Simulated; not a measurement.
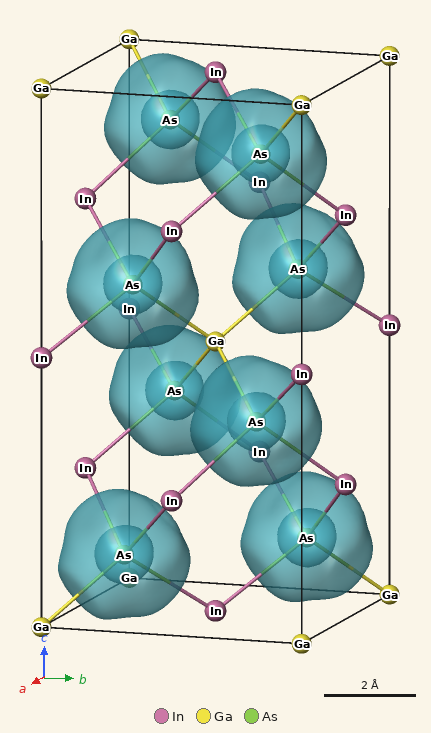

Figure. In3GaAs4. Isosurface of the electron localisation function at 0.55 (cyan), seen slightly off an axis. Only the valence region is drawn (cores and ρ < 0.01 e/Å³ removed). Sticks mark near contacts.

Space group I-42m; a generated structure, not necessarily the stable one.

The calculation used DFT PBE, scalar-relativistic, plane waves, PAW.

Core electrons are frozen (PAW), and the valence fields are smoothed inside the atomic spheres.

```xyz
16
Lattice="6.0771 0.0000 0.0000 0.0000 6.0771 0.0000 0.0000 0.0000 12.1380" Properties=species:S:1:pos:R:3 pbc="T T T"
In    0.0000    0.0000    6.0690
In    3.0386    3.0386    0.0000
In    3.0386    0.0000    3.0345
In    0.0000    3.0386    9.1035
In    0.0000    3.0386    3.0345
In    3.0386    0.0000    9.1035
Ga    0.0000    0.0000    0.0000
Ga    3.0386    3.0386    6.0690
As    1.4432    1.4432   10.6808
As    4.4818    4.4818    4.6118
As    1.5954    1.5954    4.6118
As    4.6339    4.6339   10.6808
As    4.6339    1.4432    1.4572
As    1.5954    4.4818    7.5261
As    1.4432    4.6339    1.4572
As    4.4818    1.5954    7.5261
```

### What do the ELF domains correspond to?

At this value the surface marks out eight regions on As in which the atom's valence shell and bonds are merged, counted in one cell of 16 atoms. Regions shared between cells count once. Along the contacts the grid gives the following. Ga–As (2.51 Å): the ELF peaks at about 0.80 between the atoms. In–As (2.67 Å): the ELF peaks at about 0.75 between the atoms.

### What Bader charges does the calculation give?

Electrons move from In and Ga towards As. Bader charges: In +0.73, Ga +0.68 and As −0.72 e.

Run time: the PBE single point behind this (8 atoms in its input) took 9.6 min on one thread of Arm Neoverse V1, with a peak memory of 1.5 GiB. Launch command: `dft run input.yaml --threads 1 --pin off --max-ram 2560MiB --backend cpu --events-out ev --progress --plain --runs-dir out`. The host was shared with other jobs. The program was a development build.
